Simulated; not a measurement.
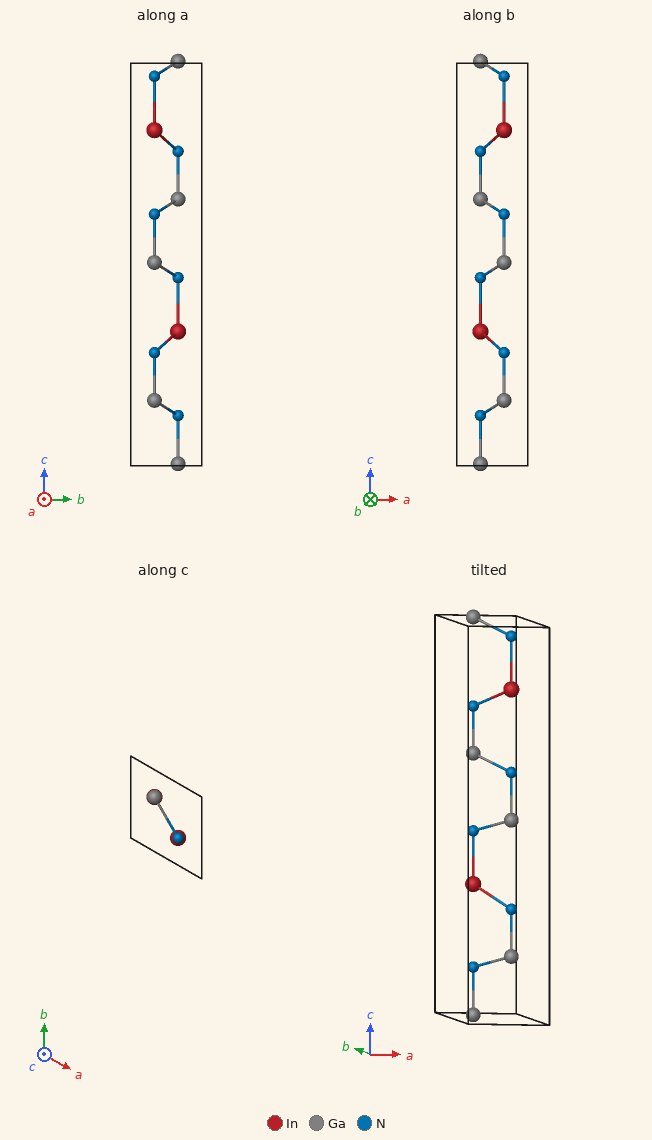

The figure gives a ball-and-stick picture of the atoms, viewed along the a axis, along the b axis, along the c axis and slightly off an axis. One conventional unit cell is framed, with atoms on its boundary repeated.

Lattice parameters: a = 3.334 Å, b = 3.334 Å, c = 16.400 Å, α = 90.00°, β = 90.00°, γ = 120.00°. Put a along x and b in the xy plane.

Question: From the views, write a POSCAR file, with free fractional coordinates to two decimals.

Answer:
```
In Ga N
1.0
     3.334    0.000    0.000
    -1.667    2.887    0.000
     0.000    0.000   16.400
In Ga N
2 4 6
Direct
  0.6667 0.3333 0.83
  0.3333 0.6667 0.33
  0.6667 0.3333 0.16
  0.6667 0.3333 0.51
  0.3333 0.6667 0.66
  0.3333 0.6667 0.01
  0.6667 0.3333 0.28
  0.6667 0.3333 0.63
  0.6667 0.3333 0.97
  0.3333 0.6667 0.13
  0.3333 0.6667 0.47
  0.3333 0.6667 0.78
```

The initial geometry was a structure type filled with these elements by a generator (whether the compound takes this form wasn't checked). Earlier steps of the study may have refined or changed the cell and positions. The program was used for an electronic-structure calculation on it.

Cost: the PBE single point behind this (12 atoms in its input) took 5.9 min of wall time on one thread of Arm Neoverse V2, with a peak memory of 1.3 GiB. Command: `dft run input.yaml --threads 1 --pin off --max-ram 2560MiB --backend cpu --events-out ev --progress --plain --runs-dir out`. The host was shared with other jobs. The program was a development build.
